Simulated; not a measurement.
SiC

Input file:

```
crystal:
  lattice:
    - [0.0, 2.41751191, 2.41751191]
    - [2.41751191, 0.0, 2.41751191]
    - [2.41751191, 2.41751191, 0.0]
  atoms:
    - { symbol: Si, position: [0.0, 0.0, 0.0] }
    - { symbol: C, position: [0.5, 0.5, 0.5] }
hamiltonian:
  xc: r2scan
  pseudopotentials: { kind: paw }
kpoints:
  mp_grid: { grid: [10, 10, 10] }
  band_path:
    path:
      - [[0.0, 0.0, 0.0], [0.5, 0.0, 0.5], [0.5, 0.25, 0.75], [0.375, 0.375, 0.75], [0.0, 0.0, 0.0], [0.5, 0.5, 0.5], [0.625, 0.25, 0.625], [0.5, 0.25, 0.75], [0.5, 0.5, 0.5], [0.375, 0.375, 0.75]]
      - [[0.625, 0.25, 0.625], [0.5, 0.0, 0.5]]
    npoints: 14
scf:
  occupations: { method: fermi_dirac, width: 0.05 }
  n_extra_bands: 6
output:
  forces: true
  stress: true
  eigenvalues: true
  fatbands: true
  write_density: true
  write_potential: true
  elf: true
  volumetric_format: npy
```

Launched as:

```sh
dft run input.yaml --threads 2 --pin off --max-ram 5632MiB --backend cpu --events-out ev --progress --plain --runs-dir out
```

Below, planes, directions and counts refer to the conventional cell (a = 4.84 Å, b = 4.84 Å, c = 4.84 Å, α = 90.00°, β = 90.00°, γ = 90.00°).

Space group Fm-3m; a generated structure, not necessarily the stable one; computed pressure about −41 GPa in this cell.

The calculation used an electronic-structure code, Kohn-Sham DFT of a periodic cell, r2SCAN, built-in PAW.

What will maps of the valence pseudo-density and electron localisation function show?

Answer. Si–C (2.42 Å): ρ at the midpoint is about 0.36 e/Å³; the ELF peaks at about 0.85 between the atoms.

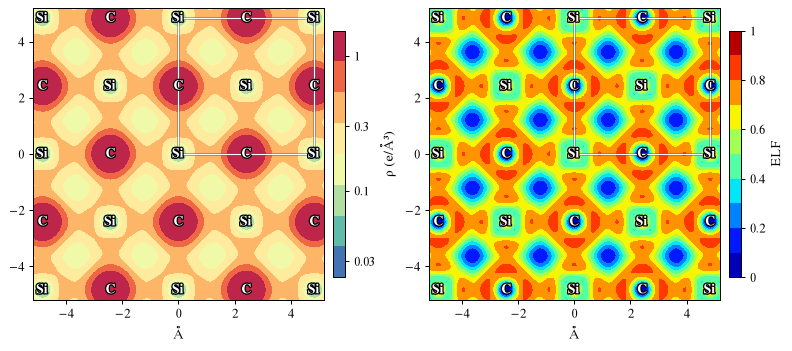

Computed valence pseudo-density and electron localisation function on the (001) plane of the conventional cell, in this order. 

The density is the valence pseudo-density of a PAW calculation; it isn't the true density close to the nuclei.

The r2SCAN band structure behind this (2 atoms in its input) took 2.5 s (wall time) on 2 threads of Arm Neoverse V2, with a peak memory of 0.36 GiB. The host was shared with other jobs. The program was a development build.
